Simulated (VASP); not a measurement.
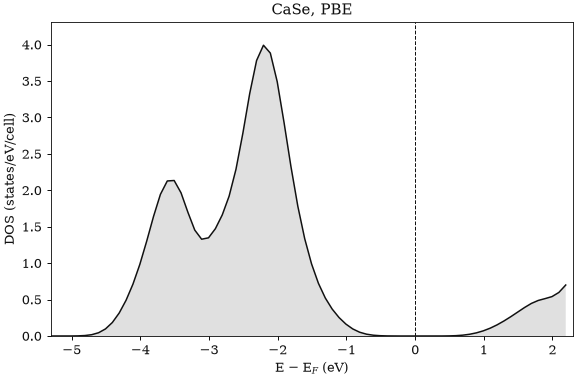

Density of states of rocksalt CaSe, space group Fm-3m, 2 atoms in the primitive cell (cubic a = 5.890 Å). Computed with VASP: PBE, VASP PAW PBE potentials, release 64 (Ca_sv, Se), no spin polarisation, no spin-orbit coupling, 8×8×8 k mesh, 520 eV cutoff. Energies are counted from the Fermi level, put mid-gap where there is a gap. The DOS curve is built from the levels of the k mesh with Gaussians 0.55 eV wide, which also blur the band edges; ripples of that width can come from the mesh.

There is a gap; over the k points computed it is 1.99 eV (indirect; the smallest direct gap on the k mesh is 2.94 eV). Within the window shown, the tallest peak of the filled states lies 1.2 eV under the valence-band top, at about 4 states per eV and cell.

Spin-orbit coupling is left out, which matters for Se. LDA, GGA and most meta-GGA functionals understate gaps. The cell was built from a pattern and not relaxed, so its bond lengths can be off.

The PBE band structure behind this (2 atoms in its input) took 57 s of wall time on one MPI rank of Intel Xeon Platinum 8488C (Sapphire Rapids). The command was `mpirun -np 1 vasp_std > vasp.out`. The host was shared with other jobs, which can slow a run.
